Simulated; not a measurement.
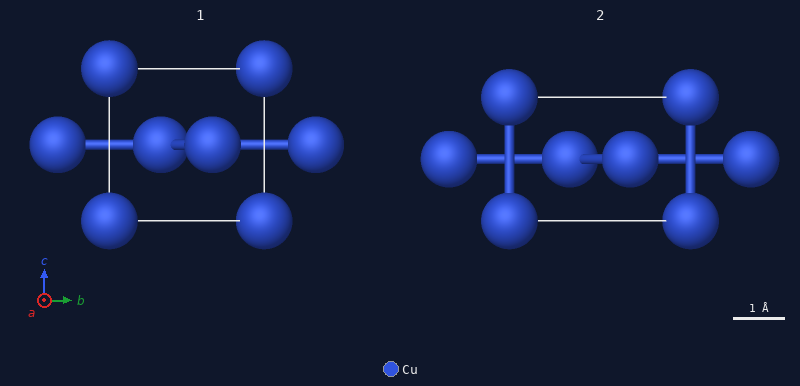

Two geometries of solid Cu (built on the Hg_191 type) (coarse preliminary run), drawn at one scale. One is the start of a relaxation, the other its converged end. Style: ball-and-stick. Shown: the cell of the calculation, along the a axis.

The calculation used DFT PBE, scalar-relativistic, plane waves, PAW. (plane-wave cutoff 420 eV; k-point mesh 6 × 6 × 6; occupations gaussian; smearing width 0.1 eV; no spin polarisation; cell and atoms relaxed; force threshold 0.04 eV/Å; at most 70 steps)

### Which one is relaxed?

Structure 2 is the relaxed one. Case: Hg type (P6/mmm, No. 191). Over 9 accepted moves (12 points after the start) the energy falls by 1.858 eV per cell of the calculation. All forces vanish by symmetry, so only the cell relaxes. Pressure: 41.62 GPa at the start and −0.05 GPa at the end. The line search rejected the trial step at point 5 of the run, counted from 0. The SCF was repeated twice at an unchanged geometry on a basis and grid sized afresh for the cell, which shifted the energy by 71.1 meV per cell of the calculation at most. The atoms keep their places relative to the cell (all moves are under 0.005 Å). Cell: a = b 3.547 → 4.153 Å (+17.1 %), c 3.023 → 2.452 Å (−18.9 %). Volume +11.2 %. Among the contacts that change: Cu–Cu 3.023 → 2.452 Å, Cu–Cu 2.048 → 2.398 Å, Cu–Cu 2.545 → 2.693 Å. The space group stays P6/mmm (No. 191).

Time and hardware: the PBE cell relaxation behind this (3 atoms in its input) needed 42 s (wall time) on one thread (processor not recorded). The program was a development build.
